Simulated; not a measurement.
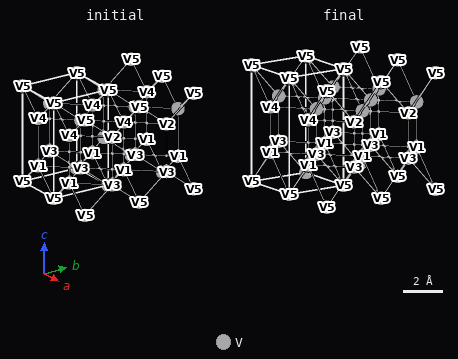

The structure of solid V (built on the K_65 type) (coarse preliminary run) before (left) and after (right) a relaxation, at one scale.

A ball-and-stick model of the cell of the calculation, repeated 2 × 2 × 1 with one cell outlined, seen slightly off an axis.

Case: K type (Cmmm, No. 65).

These are results of DFT PBE, scalar-relativistic, plane waves, PAW, not measurements. Settings: plane-wave cutoff 420 eV; k-point mesh 4 × 4 × 4; occupations gaussian; smearing width 0.1 eV; no spin polarisation; cell and atoms relaxed; force threshold 0.04 eV/Å; at most 70 steps.

### What changed between the two?

The energy falls by 1.912 eV per cell of the calculation in 11 accepted moves (13 points after the start). Largest force component: 0.94 eV/Å at the start, 0.0035 eV/Å at the end. The pressure goes from 5.52 to 0.07 GPa. The SCF was repeated twice at an unchanged geometry on a basis and grid sized afresh for the cell, which shifted the energy by 0.101 eV per cell of the calculation at most. The largest moves relative to the cell, 0.35 Å, are those of V1, V2, V3 and V4. V2 goes along −c. The volume changes by −5.4 %, with a = b 4.106 → 3.475 Å (−15.4 %), c 5.167 → 6.312 Å (+22.2 %), γ 112.4° → 90.0°. Among the contacts that change: V1–V4 2.584 → 3.862 Å, V1–V3 3.412 → 2.457 Å, V1–V5 2.426 → 2.597 Å, V1–V3 (another image) 2.286 → 2.457 Å. New near contacts form: V1–V3 (3.41 → 2.46 Å), V2–V4 (3.41 → 2.46 Å). Among the angles between lasting bonds that change: V5–V1–V5 115.6° → 84.0°, V4–V1–V5 122.2° → 138.0°. The space group (tolerance 0.01 Å) goes from Cmmm (No. 65) to P4/mmm (No. 123).

Limits of the set-up: the k-point mesh may be coarse for a cell with partly filled bands.

Timing: the PBE cell relaxation behind this (5 atoms in its input) took 80 s on one thread (processor not recorded). The program was a development build.
